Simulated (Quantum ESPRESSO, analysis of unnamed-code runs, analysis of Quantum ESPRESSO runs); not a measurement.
# Co on the Ga site in GaAs: charge-transition level, PBE (Quantum ESPRESSO)

Subject: Co on the Ga site in GaAs. Wanted: its charge-transition level, in one set-up (PBE, GBRV 1.5 PBE, cutoffs x 0.7, 32-site cell, PBE lattice, k: the single point 1/4 1/4 1/4 then 2x2x2 shifted, dielectric constants 10.9 and 12.9 (handbook)). The model is a cell of 32 host atoms with 1 Ga taken out and 1 Co put in. The level is the Fermi energy at which two charge states have equal formation energy, after a correction for the images of the charge. This set-up takes another basis size than the usual one.

**The experiment.** (0/-1) level above the valence-band top: 0.16 eV (quoted in “First-principles investigation of the assumptions underlying model-Hamiltonian approaches to ferromagnetism of 3d impurities in III-V semiconductors”, 2004, Priya Mahadevan and Alex Zunger, quoting earlier work (2003)).

Program: Quantum ESPRESSO 7.5. Level of theory: Quantum ESPRESSO plane-wave DFT, PBE, GBRV 1.5 PBE potentials; relaxation of all atoms of a defect supercell. Results are calculated unless marked as measured.

## 1. The structure

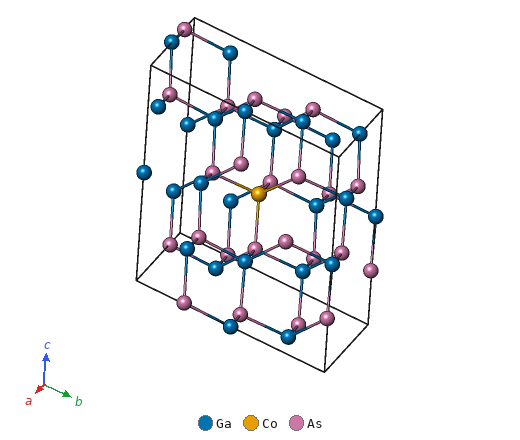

Start, viewed slightly off an axis; gallium blue, cobalt orange, arsenic pink. Bonds to atoms that aren't drawn are left out. Some periodic images of atoms are drawn too.

The cell holds 32 atoms: 15 Ga, 1 Co and 16 As. Cell: a = 9.856 Å, b = 9.856 Å, c = 9.856 Å, α = 109.5°, β = 109.5°, γ = 109.5°. It derives from GaAs (space group F-43m). Nearest the centre at fractional (0.250, 0.500, 0.250): Co7 at 0.05 Å, As22 at 2.44 Å, As28 at 2.45 Å, As23 at 2.49 Å, As19 at 2.51 Å, Ga4 at 3.98 Å, Ga1 at 3.98 Å, Ga3 at 3.99 Å.

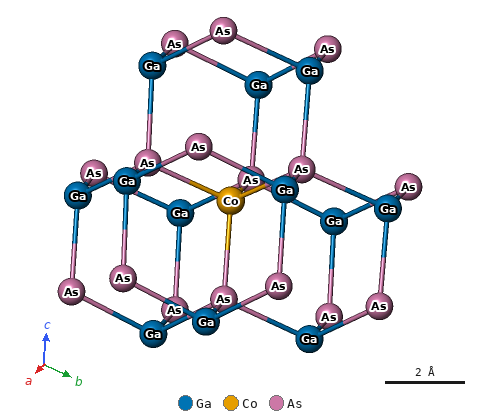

The atoms within 5 Å of the centre.

The host's primitive cell comes from a first run (Quantum ESPRESSO plane-wave DFT, PBE, GBRV 1.5 PBE potentials; relaxation of cell and atoms of a defect-free cell): vectors of 4.024, 4.024 and 4.024 Å. That is 23.03 Å³ an atom, 1.9 % over the diffraction cell's volume. The supercell is built on it.

## 2. Relaxation, charge 0

Every later number rests on the structure around the defect, so the atoms are relaxed at the host's lattice first.

pw.in

```
&CONTROL
  calculation = 'relax'
  prefix = 'pwscf'
  outdir = './tmp'
  pseudo_dir = './pseudo'
  tprnfor = .true.
  disk_io = 'low'
  nstep = 70
  forc_conv_thr = 0.00078
  etot_conv_thr = 0.0001
/
&SYSTEM
  ibrav = 0
  nat = 32
  ntyp = 3
  ecutwfc = 31
  ecutrho = 252
  nbnd = 197
  occupations = 'smearing'
  smearing = 'fd'
  degauss = 0.00073499
  nspin = 2
  starting_magnetization(1) = 0.0263
  starting_magnetization(2) = 0.0294
  starting_magnetization(3) = 0.1
  tot_magnetization = 4
  nosym = .true.
/
&ELECTRONS
  conv_thr = 3d-08
  electron_maxstep = 100
  mixing_beta = 0.3
/
&IONS
  ion_dynamics = 'bfgs'
/
ATOMIC_SPECIES
Ga    69.7230 ga_pbe_v1.4.uspp.F.UPF
Co    58.9332 co_pbe_v1.2.uspp.F.UPF
As    74.9216 as_pbe_v1.uspp.F.UPF
CELL_PARAMETERS angstrom
  -5.6901517932    5.6901517932   -5.6901517932
   5.6901517932    5.6901517932    5.6901517932
   5.6901517932   -5.6901517932   -5.6901517932
ATOMIC_POSITIONS crystal
Ga    -0.0004684577    0.0050622735    0.0007216225
Ga     0.0032560471    0.2493232329    0.7471250509
Ga     0.0056197374    0.5033592060    0.5008917345
Ga     0.0017616807    0.7457633450    0.2497994036
Ga     0.2487345029   -0.0046200254    0.7447918948
Ga     0.2495142109    0.2456660464    0.4951218252
Co     0.2468052178    0.4963463174    0.2516126676
Ga     0.2555133501    0.7507908242    0.0035289483
Ga     0.5057115878    0.0023951958    0.5046518875
Ga     0.4961617240    0.2463130653    0.2511162801
Ga     0.5036988903    0.5018045167   -0.0022416554
Ga     0.4952457561    0.7492067664    0.7510558820
Ga     0.7464974208    0.0018241161    0.2519296761
Ga     0.7538842495    0.2513637712    0.0056713535
Ga     0.7446627597    0.5000784026    0.7480486925
Ga     0.7554443731    0.7553119450    0.5037092764
As     0.0024624290    0.0061654025    0.7531090329
As    -0.0025832644    0.2535592568    0.4997150958
As    -0.0042381320    0.4989198073    0.2518054830
As    -0.0017299008    0.7492858868    0.0040559053
As     0.2527840604    0.0048382008    0.5057052321
As     0.2526076174    0.2523626505    0.2471614149
As     0.2528702561    0.4972134845   -0.0020705405
As     0.2464208347    0.7453971877    0.7504605569
As     0.4944893223   -0.0050781214    0.2456355988
As     0.5006313480    0.2552438887    0.0039290297
As     0.5012853689    0.4954206351    0.7482723133
As     0.5013747102    0.7470296852    0.4959204778
As     0.7450470698   -0.0056718523   -0.0029871273
As     0.7518384759    0.2543900573    0.7556505828
As     0.7521416246    0.4993500905    0.5049747575
As     0.7536079508    0.7561647821    0.2536524147
K_POINTS crystal
1
0.25 0.25 0.25 1.0
```

The run is started by

```sh
OMP_NUM_THREADS=1 mpirun -n 4 pw.x -in pw.in > pw.out
```

Output:

```text
This program is part of the open-source Quantum ESPRESSO suite
     for quantum simulation of materials; please cite
         "P. Giannozzi et al., J. Phys.:Condens. Matter 21 395502 (2009);
         "P. Giannozzi et al., J. Phys.:Condens. Matter 29 465901 (2017);
         "P. Giannozzi et al., J. Chem. Phys. 152 154105 (2020);
          URL
     in publications or presentations arising from this work. More details at

     Subspace diagonalization in iterative solution of the eigenvalue problem:
     one sub-group per band group will be used
     scalapack distributed-memory algorithm (size of sub-group:  2*  2 procs)

     --------------------
     sticks:   dense  smooth     PW     G-vecs:    dense   smooth      PW
     Min        1640     803    221                83932    28904    4121
     Max        1641     804    222                83933    28905    4122
     Sum        6563    3215    887               335731   115619   16487

     Using Slab Decomposition

     bravais-lattice index     =            0
     lattice parameter (alat)  =      18.6244  a.u.
     unit-cell volume          =    4973.1109 (a.u.)^3
     number of atoms/cell      =           32
     number of atomic types    =            3
     number of electrons       =       382.00 (up: 193.00, down: 189.00)
     number of Kohn-Sham states=          197
     kinetic-energy cutoff     =      31.0000  Ry
     charge density cutoff     =     252.0000  Ry
     scf convergence threshold =      3.0E-08
     mixing beta               =       0.3000
     number of iterations used =            8  plain     mixing
     energy convergence thresh.=      1.0E-04
     force convergence thresh. =      7.8E-04
     Exchange-correlation= SLA  PW   PBE  PBE
                           (   1   4   3   4   0   0   0)
     nstep                     =           70

     celldm(1)=  18.624445  celldm(2)=   0.000000  celldm(3)=   0.000000
     celldm(4)=   0.000000  celldm(5)=   0.000000  celldm(6)=   0.000000

     crystal axes: (cart. coord. in units of alat)
               a(1) = (  -0.577350   0.577350  -0.577350 )
               a(2) = (   0.577350   0.577350   0.577350 )
               a(3) = (   0.577350  -0.577350  -0.577350 )

     reciprocal axes: (cart. coord. in units 2 pi/alat)
               b(1) = (  0.000000  0.866025 -0.866025 )
               b(2) = (  0.866025  0.866025 -0.000000 )
               b(3) = (  0.866025  0.000000 -0.866025 )

     PseudoPot. # 1 for Ga read from file:
     ga_pbe_v1.4.uspp.F.UPF
     Pseudo is Ultrasoft + core correction, Zval = 19.0
     Generated by new atomic code, or converted to UPF format
     Using radial grid of  871 points,  6 beta functions with:
                l(1) =   0
                l(2) =   0
                l(3) =   1
                l(4) =   1
                l(5) =   2
                l(6) =   2
     Q(r) pseudized with  8 coefficients,  rinner =    1.250   1.250   1.250
                                                       1.250   1.250

     PseudoPot. # 2 for Co read from file:
     co_pbe_v1.2.uspp.F.UPF
     Pseudo is Ultrasoft + core correction, Zval = 17.0
     Generated by new atomic code, or converted to UPF format
     Using radial grid of  863 points,  6 beta functions with:
                l(1) =   0
                l(2) =   0
                l(3) =   1
                l(4) =   1
                l(5) =   2
                l(6) =   2
     Q(r) pseudized with  8 coefficients,  rinner =    1.200   1.200   1.200
                                                       1.200   1.200

     PseudoPot. # 3 for As read from file:
     as_pbe_v1.uspp.F.UPF
     Pseudo is Ultrasoft + core correction, Zval =  5.0
     Generated by new atomic code, or converted to UPF format
     Using radial grid of  875 points,  6 beta functions with:
                l(1) =   0
                l(2) =   0
                l(3) =   1
                l(4) =   1
                l(5) =   2
                l(6) =   2
     Q(r) pseudized with  8 coefficients,  rinner =    1.300   1.300   1.300
                                                       1.300   1.300

     atomic species   valence    mass     pseudopotential
     Ga               19.00    69.72300     Ga( 1.00)
     Co               17.00    58.93320     Co( 1.00)
     As                5.00    74.92160     As( 1.00)

     Starting magnetic structure
     atomic species   magnetization
     Ga              0.026
     Co              0.029
     As              0.100

     No symmetry found

   Cartesian axes

     site n.     atom                  positions (alat units)
         1        Ga     tau(   1) = (   0.0036098   0.0022356   0.0027765  )
         2        Ga     tau(   2) = (   0.5734198  -0.2855261  -0.2892859  )
         3        Ga     tau(   3) = (   0.5765600   0.0046692  -0.0018200  )
         4        Ga     tau(   4) = (   0.5737713   0.2873620   0.2853278  )
         5        Ga     tau(   5) = (   0.2837315  -0.2890662  -0.5762801  )
         6        Ga     tau(   6) = (   0.2836370   0.0000337  -0.2880805  )
         7        Co     tau(   7) = (   0.2893413   0.2837901  -0.0011960  )
         8        Ga     tau(   8) = (   0.2879860   0.5789525   0.2839111  )
         9        Ga     tau(   9) = (   0.0007710   0.0019947  -0.5819508  )
        10        Ga     tau(  10) = (   0.0007319   0.2836860  -0.2892322  )
        11        Ga     tau(  11) = (  -0.0023879   0.5818219   0.0002005  )
        12        Ga     tau(  12) = (   0.5802468   0.2848627  -0.2869979  )
        13        Ga     tau(  13) = (  -0.2844857   0.2865920  -0.5753890  )
        14        Ga     tau(  14) = (  -0.2868560   0.5771059  -0.2934047  )
        15        Ga     tau(  15) = (   0.2906753   0.2867655  -0.5730970  )
        16        Ga     tau(  16) = (   0.2907402   0.5814189  -0.2908931  )
        17        As     tau(  17) = (   0.4369456  -0.4298264  -0.4326698  )
        18        As     tau(  18) = (   0.4363946  -0.1436096  -0.1406267  )
        19        As     tau(  19) = (   0.4358783   0.1402246   0.1451184  )
        20        As     tau(  20) = (   0.4359408   0.4292600   0.4312575  )
        21        As     tau(  21) = (   0.1488174  -0.1432308  -0.4351207  )
        22        As     tau(  22) = (   0.1425573   0.1488460  -0.1428401  )
        23        As     tau(  23) = (   0.1398762   0.4342565   0.1422671  )
        24        As     tau(  24) = (   0.7213627   0.1393478  -0.1451945  )
        25        As     tau(  25) = (  -0.1466076   0.1407439  -0.4302432  )
[...]
atom  10 (R=0.100)  charge= 16.8959  magn=  0.0126
     atom  11 (R=0.100)  charge= 16.8960  magn=  0.0121
     atom  12 (R=0.100)  charge= 16.8955  magn=  0.0126
     atom  13 (R=0.100)  charge= 16.8975  magn=  0.0069
     atom  14 (R=0.100)  charge= 16.8958  magn=  0.0124
     atom  15 (R=0.100)  charge= 16.8979  magn=  0.0065
     atom  16 (R=0.100)  charge= 16.8957  magn=  0.0124
[...]
atom  25 (R=0.098)  charge=  2.4612  magn=  0.0287
     atom  26 (R=0.098)  charge=  2.4615  magn=  0.0283
     atom  27 (R=0.098)  charge=  2.4617  magn=  0.0281
     atom  28 (R=0.098)  charge=  2.4600  magn=  0.0756
     atom  29 (R=0.098)  charge=  2.4614  magn=  0.0286
     atom  30 (R=0.098)  charge=  2.4617  magn=  0.0281
     atom  31 (R=0.098)  charge=  2.4622  magn=  0.0280
     atom  32 (R=0.098)  charge=  2.4614  magn=  0.0286

     End of self-consistent calculation

 ------ SPIN UP ------------

          k = 0.4330 0.4330-0.4330 ( 14540 PWs)   bands (ev):

   -89.4560 -87.3374 -87.3366 -87.3364 -87.3348 -87.3345 -87.3340 -87.3338
   -87.3338 -87.3337 -87.3110 -87.3109 -87.3101 -87.3100 -87.3099 -87.3094
   -87.3092 -87.3091 -87.3087 -87.3086 -87.3085 -87.3083 -87.3081 -87.3080
   -87.3078 -87.3077 -87.3075 -87.3075 -87.3072 -87.3071 -87.3069 -87.3068
   -87.3067 -87.3067 -87.3065 -87.3065 -87.3064 -87.3063 -87.3063 -87.3061
   -87.3057 -87.3049 -87.3046 -87.3045 -87.3038 -87.3037 -52.7066 -52.6867
   -52.6636  -7.8221  -7.8217  -7.8213  -7.8208  -7.8205  -7.8201  -7.8198
    -7.8195  -7.8176  -7.7917  -7.7912  -7.7909  -7.7748  -7.7621  -7.7618
    -7.7616  -7.7276  -7.7274  -7.7271  -7.7267  -7.7265  -7.7188  -7.7187
    -7.7186  -7.7137  -7.7093  -7.7091  -7.7088  -7.7065  -7.7062  -7.7057
    -7.7056  -7.7042  -7.7017  -7.7011  -7.7008  -7.7004  -7.7003  -7.7002
    -7.6962  -7.6952  -7.6942  -7.6940  -7.6939  -7.6933  -7.6847  -7.6834
    -7.6830  -7.6823  -7.6822  -7.6821  -7.6661  -7.6654  -7.6653  -7.6650
    -7.6617  -7.6607  -7.6601  -7.6598  -7.6597  -7.6590  -7.6583  -7.6580
    -7.6526  -7.6524  -7.6521  -7.6517  -7.6510  -7.6505  -7.6494  -7.6494
    -7.6489  -7.6483  -7.6480  -7.6478  -4.8960  -4.8952  -4.8947  -4.7800
[...]
6.9204   8.4321   8.4335   8.4340   8.6454

 ------ SPIN DOWN ----------

          k = 0.4330 0.4330-0.4330 ( 14540 PWs)   bands (ev):

[...]
-3.5546  -3.5535  -3.5528  -3.5486  -3.5468  -3.5424  -3.5419  -3.5411
    -3.4478  -3.4470  -3.4464  -3.3227   0.8230   0.8246   0.8259   0.8647
     0.8655   0.8683   0.8696   0.8707   0.8761   0.8777   0.8779   2.0023
     2.9207   2.9210   2.9218   3.5156   3.7974   3.7984   3.8615   3.8628
     3.8639   3.9305   3.9321   3.9325   4.0574   4.0585   4.0588   4.2930
     5.0028   5.0043   5.0501   5.0509   5.0519   5.0533   5.0537   5.0557
     5.0832   5.1308   5.1319   5.1325   5.9093   5.9122   5.9153   6.1624
     6.1639   6.4088   6.4096   6.4098   6.7397   6.7420   7.7336   7.7363
     7.7391   8.4854   8.4865   8.4869   8.7014

     the spin up/dw Fermi energies are     7.2645    6.7408 ev

!    total energy              =   -7173.39814966 Ry
     estimated scf accuracy    <          2.3E-10 Ry
     smearing contrib. (-TS)   =      -0.00101645 Ry
     internal energy E=F+TS    =   -7173.39713322 Ry

     The total energy is F=E-TS. E is the sum of the following terms:
     one-electron contribution =   -6404.90483230 Ry
     hartree contribution      =    3325.10600929 Ry
     xc contribution           =   -1266.20124814 Ry
     ewald contribution        =   -2827.39706206 Ry

     total magnetization       =     4.00 Bohr mag/cell
     absolute magnetization    =     4.03 Bohr mag/cell

     convergence has been achieved in  13 iterations

     Forces acting on atoms (cartesian axes, Ry/au):

     atom    1 type  1   force =     0.00016576    0.00009678    0.00011962
     atom    2 type  1   force =     0.00022025   -0.00025715   -0.00004116
     atom    3 type  1   force =    -0.00017298    0.00010154   -0.00014680
     atom    4 type  1   force =     0.00005044   -0.00006829   -0.00006809
     atom    5 type  1   force =    -0.00037987   -0.00000670    0.00033749
     atom    6 type  1   force =    -0.00004533    0.00036337   -0.00002729
     atom    7 type  2   force =     0.00021856   -0.00013631   -0.00027882
     atom    8 type  1   force =    -0.00004512    0.00005564   -0.00034451
     atom    9 type  1   force =    -0.00015524   -0.00026567    0.00009438
     atom   10 type  1   force =    -0.00028077   -0.00012668   -0.00001078
     atom   11 type  1   force =     0.00002734    0.00001318    0.00005074
     atom   12 type  1   force =     0.00012625    0.00020615   -0.00009022
     atom   13 type  1   force =     0.00005953   -0.00005287   -0.00004334
     atom   14 type  1   force =     0.00007703   -0.00016714    0.00003617
     atom   15 type  1   force =    -0.00000484   -0.00006113    0.00004925
     atom   16 type  1   force =     0.00032880    0.00035497    0.00003634
[...]
atom   25 type  3   force =    -0.00041039   -0.00001953    0.00005343
     atom   26 type  3   force =     0.00008053   -0.00013824    0.00019330
     atom   27 type  3   force =    -0.00007796    0.00036679   -0.00027029
     atom   28 type  3   force =    -0.00026342    0.00002177   -0.00000605
     atom   29 type  3   force =     0.00019863   -0.00007047   -0.00022650
     atom   30 type  3   force =     0.00010911   -0.00005508    0.00034527
     atom   31 type  3   force =     0.00041875   -0.00006444   -0.00023899
     atom   32 type  3   force =     0.00024144    0.00000458    0.00013631

     Total force =     0.001764     Total SCF correction =     0.000059
     Energy error            =      1.4E-05 Ry
     Gradient error          =      4.2E-04 Ry/Bohr

     bfgs converged in  16 scf cycles and  15 bfgs steps
     (criteria: energy <  1.0E-04 Ry, force <  7.8E-04 Ry/Bohr)

     End of BFGS Geometry Optimization

     Final energy             =   -7173.3981496635 Ry

     File ./tmp/pwscf.bfgs deleted, as requested
Begin final coordinates

ATOMIC_POSITIONS (crystal)
Ga               0.0035624427        0.0028928468        0.0038874525
Ga               0.0042487046        0.2537593782        0.7536252793
Ga              -0.0002308143        0.5002717387        0.4973378738
Ga               0.0001829962        0.7467853299        0.2508253930
Ga               0.2505765987        0.0004841919        0.7513152000
Ga               0.2499325725        0.2491018887        0.4971109787
Co               0.2504283333        0.5001109582        0.2504954445
Ga               0.2502995429        0.7469679588        0.0004014758
Ga               0.5013833331       -0.0022828665        0.5017017402
Ga               0.4966031816        0.2498822676        0.2507288994
Ga               0.4970917211        0.5001820502        0.0002323236
Ga               0.5002726333        0.7500623611        0.7472877504
Ga               0.7500571471       -0.0000236026        0.2503526468
Ga               0.7537688346        0.2536924366        0.0043152358
Ga               0.7502291211        0.5001195663        0.7506853917
Ga               0.7470786966        0.7502204352        0.5008714050
[...]
As               0.4998070581        0.0000150018        0.2509680728
As               0.5008477638        0.2509004531        0.0015299284
As               0.4993998645        0.4997159334        0.7498964871
As               0.4885218305        0.7385519165        0.4888595935
As               0.7504372587        0.0002238012        0.0001372940
As               0.7514764867        0.2504554781        0.7515516571
As               0.7496733537        0.4999600239        0.5000456252
As               0.7500706542        0.7496107989        0.2506647153
End final coordinates

=------------------------------------------------------------------------------=
   JOB DONE.
=------------------------------------------------------------------------------=
```

The job ended after 45 min (4 MPI ranks of Arm Neoverse V1, shared host; peak memory 1.9 GiB).

(Continued in part 2 of 4.)

[Logs are printed without paths, hosts, clocks, repeated set-up lines and the standing remarks that a program may print on its own settings, such as how far it seeks lower states.]

[Hosts, paths, dates, database ids (printed as entryN), source tags and the programs' standing remarks are cut or masked in the printed files.]

[For some hosts the program warned that the k-mesh of the response run may be too coarse for force constants and the static dielectric constant; such warnings are not shown here.]
